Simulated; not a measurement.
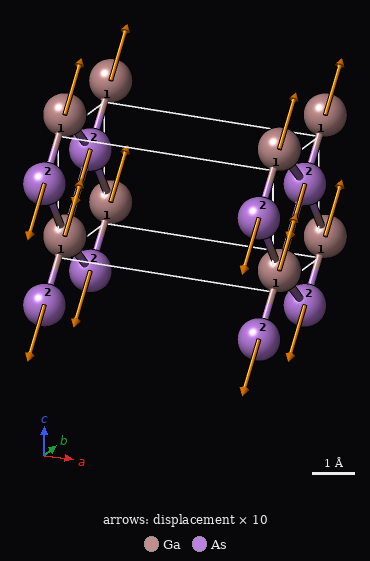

This is a relaxation of a crystal of GaAs (a generated structure, set up in Amm2). The starting structure is drawn; orange arrows show the displacements (the part carried along by the change of the cell is left out), magnified 10 times.

Style: ball-and-stick. Shown: the cell of the calculation, from a free direction.

The run lets cell and atoms move.

These are results of Kohn-Sham DFT of a periodic cell, PBE, built-in PAW, not measurements.

Input file:
```yaml
crystal:
  lattice:
    - [5.45632772, 0.0, 0.0]
    - [0.0, 2.45425787, 2.07716247]
    - [0.0, -2.45425787, 2.07716247]
  atoms:
    - { symbol: Ga, position: [0.0, 0.13800646, 0.13800646] }
    - { symbol: As, position: [0.0, 0.69429999, 0.69429999] }
hamiltonian:
  xc: pbe
  pseudopotentials: { kind: paw }
kpoints:
  mp_grid: { grid: [5, 8, 8] }
scf:
  occupations: { method: fermi_dirac, width: 0.05 }
output:
  forces: true
  stress: true
  eigenvalues: true
relax:
  f_tol: 0.01
  max_steps: 40
  cell: { stress_tol: 0.05 }
```

Command:
```bash
dft run input.yaml --threads 2 --pin off --max-ram 5632MiB --backend cpu --events-out ev --progress --plain --runs-dir out
```

Q: What did the optimiser do to the structure, and how much energy did it gain?

A: The largest moves relative to the cell, 0.16 Å, are those of Ga1 and As2. Ga1 goes along [0 1 1]. Largest moves by element: Ga 0.16 Å, As 0.16 Å. The drawn cell changes as follows: a 5.456 → 2.579 Å (−52.7 %), b = c 3.215 → 3.947 Å (+22.8 %), α 99.5° → 91.0°; the volume changes by −27.8 %. Near-neighbour distances that change, for instance: Ga1–Ga1 5.456 → 2.579 Å, As2–As2 5.456 → 2.579 Å, Ga1–As2 1.843 → 2.767 Å, As2–As2 (another image) 3.215 → 3.947 Å. Bond angles that change, for instance: As2–Ga1–As2 169.1° → 180.0°, Ga1–As2–Ga1 169.1° → 180.0°, As2–Ga1–As2 95.4° → 90.0°. The space group (tolerance 0.01 Å) goes from Amm2 (No. 38) to Cmmm (No. 65). Over 27 accepted moves (29 points after the start) the energy falls by 1993 meV per atom. The largest force component goes from 12 to under 0.0001 eV/Å. The pressure goes from 38.10 to 0.00 GPa. The SCF was repeated twice at an unchanged geometry on a basis and grid sized afresh for the cell, which shifted the energy by 46.5 meV per atom at most.

Run time: a run of the PBE cell relaxation behind this (2 atoms in its input) took 2.7 min of wall time on 2 threads of Intel Xeon at 2.7 GHz, with a peak memory of 0.45 GiB. The host was shared with other jobs. The program was a development build.
